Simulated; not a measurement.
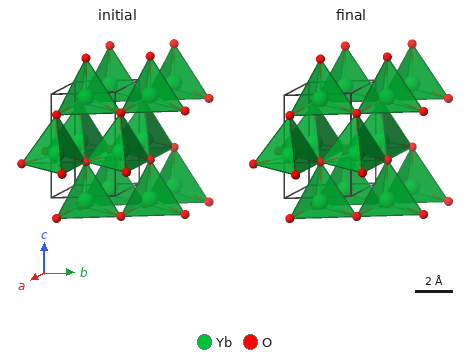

The structure of solid YbO (a generated structure, set up in P6_3mc) before (left) and after (right) a relaxation, at one scale.

Style: polyhedral. Shown: the cell of the calculation, repeated 2 × 2 × 1 with one cell outlined, slightly off an axis.

Case: cell and atoms relaxed from a first guess.

Method: DFT, PBE, PAW with the program's default frozen-core files, scalar-relativistic. Set-up: plane-wave cutoff 420 eV; k-point mesh 11 × 11 × 6; occupations fermi dirac; smearing width 0.03 eV; no spin polarisation; cell and atoms relaxed; force threshold 0.005 eV/Å; at most 80 steps.

Question: What changed between the two?

Answer: Over 5 accepted moves (7 points after the start) the energy falls by 0.138 eV per cell of the calculation. The largest force component goes from 0.057 to under 0.0001 eV/Å. Pressure: 7.90 GPa at the start and 0.02 GPa at the end. The SCF was repeated twice at an unchanged geometry on a basis and grid sized afresh for the cell, which shifted the energy by 19.4 meV per cell of the calculation at most. The largest moves relative to the cell, 0.033 Å, are those of Yb and O atoms. By element the largest moves are O 0.033 Å, Yb 0.033 Å. The drawn cell changes as follows: a = b 3.603 → 3.751 Å (+4.1 %), c 5.873 → 5.840 Å (−0.6 %); the volume changes by +7.7 %. Some distances before and after: O–Yb 2.204 → 2.263 Å, Yb–Yb 3.599 → 3.635 Å. Among the angles between lasting bonds that change: Yb–O–Yb 109.3° → 106.9°, O–Yb–O 109.3° → 106.9°, Yb–O–Yb 109.6° → 111.9°. The space group stays P6_3mc (No. 186). The run took 2.5 min on 1 thread of Arm Neoverse V2, with other jobs on the host, peak memory 0.46 GiB.
